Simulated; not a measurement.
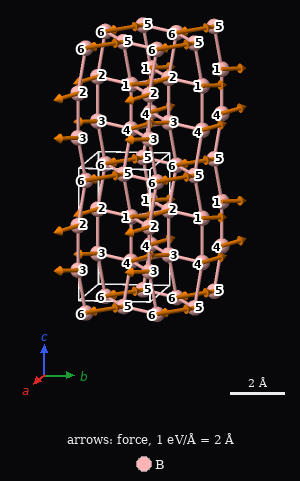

Starting geometry of a crystal of B (a generated structure, set up in Cmmm) (coarse preliminary run) with the computed forces as orange arrows. A ball-and-stick model of the cell of the calculation, repeated 2 × 2 × 2 with one cell outlined, seen slightly off an axis.

Level of theory: DFT PBE, scalar-relativistic, plane waves, PAW.

Input file:
```yaml
crystal:
  lattice:
    - [1.69694705, -2.07372485, 0.0]
    - [1.69694705, 2.07372485, 0.0]
    - [0.0, 0.0, 5.12289417]
  atoms:
    - { symbol: B, position: [0.20789747, 0.79210253, 0.66773143] }
    - { symbol: B, position: [0.79210253, 0.20789747, 0.66773143] }
    - { symbol: B, position: [0.79210253, 0.20789747, 0.33226857] }
    - { symbol: B, position: [0.20789747, 0.79210253, 0.33226857] }
    - { symbol: B, position: [0.29219588, 0.70780412, 0.0] }
    - { symbol: B, position: [0.70780412, 0.29219588, 0.0] }
basis:
  ecutwfc: 420
kpoints:
  mp_grid: { grid: [6, 6, 4] }
hamiltonian:
  xc: pbe
scf:
  occupations: { method: gaussian, width: 0.1 }
  lower_state_search: "off"
output:
  forces: true
  stress: true
  eigenvalues: true
relax:
  adjacent_minimum: "off"
  f_tol: 0.04
  max_steps: 70
  cell: { stress_tol: 0.4 }
```

Launched with:
```bash
dft run input.yaml --threads 1 --pin off --max-ram 2560MiB --backend cpu --events-out ev --progress --plain --runs-dir out
```

### Is this structure relaxed? If not, where do the atoms go?

It isn't relaxed: the largest force vector, on B atoms, is 0.82 eV/Å. The final displacements follow the starting forces only in part (cosine between the two patterns 0.82). The largest moves relative to the cell, 0.35 Å, are those of B1, B2, B3 and B4. B2 goes along [3 −3 2]. The volume changes by +19.3 %, with a = b 2.680 → 3.092 Å (+15.4 %), c 5.123 → 5.466 Å (+6.7 %), γ 101.4° → 124.6°. Some distances before and after: B1–B4 1.719 → 2.240 Å, B1–B5 1.738 → 1.923 Å, B5–B6 1.733 → 1.785 Å, B5–B6 (another image) 1.724 → 1.678 Å. Bond angles that change, for instance: B6–B5–B6 156.7° → 107.2°, B4–B3–B4 156.7° → 108.5°, B1–B5–B4 156.8° → 114.0°. The space group stays Cmmm (No. 65). Over 14 accepted moves (17 points after the start) the energy falls by 638 meV per atom. The largest force component goes from 0.82 to 0.0089 eV/Å. The pressure goes from 47.42 to −0.06 GPa. The line search rejected the trial step at point 10 of the run, counted from 0. At 2 points the geometry stayed and the basis and grid were re-selected for the new cell (energy shift of 26.1 meV per atom at most each time).

Limits of the set-up: the k-point mesh is coarse for a cell with partly filled bands.

The PBE cell relaxation behind this (6 atoms in its input) took 28 s of wall time on one thread of Arm Neoverse V1, with a peak memory of 0.31 GiB. The host was shared, so the time is rough. The program was a development build.
